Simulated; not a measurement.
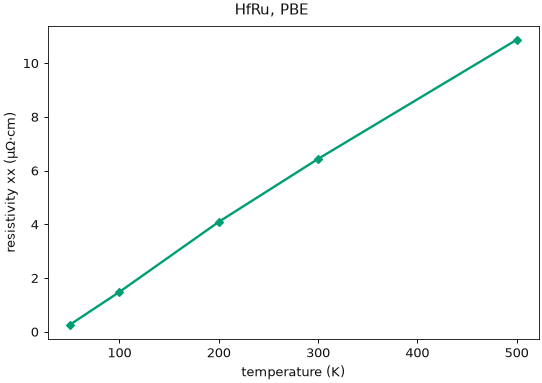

The plot gives the computed resistivity xx against temperature for HfRu, space group Pm-3m (No. 221) (cell built by us, not taken from a database).

Structure:
```
Hf Ru
1.0
     3.24674    0.00000    0.00000
     0.00000    3.24674    0.00000
     0.00000    0.00000    3.24674
Hf Ru
1 1
Direct
  0.00000 0.00000 0.00000
  0.50000 0.50000 0.50000
```

Calculation: plane-wave density functional theory, PAW datasets, Methfessel-Paxton smearing 0.2 eV: resistivity and Hall coefficient from the Boltzmann equation with scattering by harmonic phonons alone, displaced supercell. Level: PBE, no spin polarisation.

```csv
setting,value
PAW set,soft_2
wave cutoff,420 eV
k mesh,10×10×10
supercell,"(2, 2, 2)"
fine mesh,20×20×20
```

The resistivity zz equals the resistivity xx.

From this curve and the settings, what does the calculation give for the Hall coefficient at the same points?

The Hall coefficient goes from 133.42 ×10⁻¹¹ m³/C at temperature 50 K to 127.24 ×10⁻¹¹ m³/C at 500 K, not monotonically, with a high of 136.79 ×10⁻¹¹ m³/C at 100 K.

| temperature (K) | Hall coefficient (×10⁻¹¹ m³/C) |
| --- | --- |
| 50 | 133.42 |
| 100 | 136.79 |
| 200 | 132.42 |
| 300 | 130.48 |
| 500 | 127.24 |

Limits of the calculation: no spin-orbit coupling, which matters for these elements; not converged in the fine mesh; small supercell, couplings not converged in it.

Timing: the PBE phonon run behind this needed 99 s on 8 threads of Intel Xeon at 2.5 GHz (Skylake/Cascade Lake), with a peak memory of 3 GiB. Launch command: `dft run input.yaml --threads 8 --pin off --max-ram 15360MiB --backend cpu --events-out ev --progress --plain --runs-dir out`. The host was shared with other jobs. The program was a development build.
